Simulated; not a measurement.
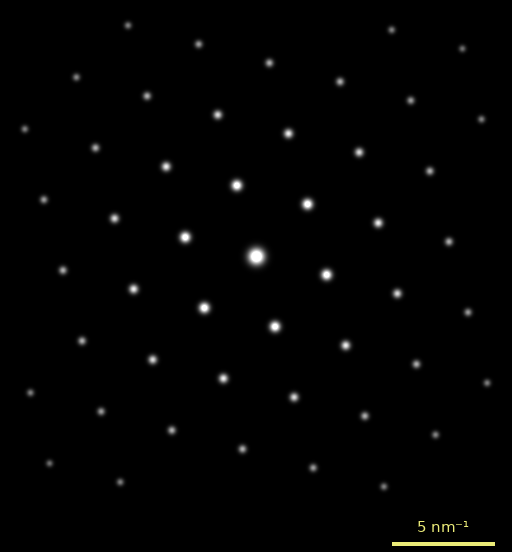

Computed electron diffraction pattern, 200 kV, single scattering only, B = 0.8 Å².

It belongs to Er, space group Im-3m (No. 229), a = 3.944 Å. Structure: the input geometry of an electronic-structure calculation (not necessarily at equilibrium); the starting structure was generated, so it need not be a known form of this composition.

```json
{"atom": "Er", "site": "2a", "symmetry": "m-3m", "x": "0.0000", "y": "0.0000", "z": "0.0000"}
```

Question: Determine the zone axis from the geometry of the pattern.

Answer: The spots form a hexagonal net with both shortest vectors at d = 2.79 Å, 60.0° apart. They index as -1 1 0 and -1 0 1, so the zone axis is [111] (or an equivalent direction of <111>).

The PBE+U single point behind this took 1 s of wall time on 4 threads (processor not recorded). The program was a development build.
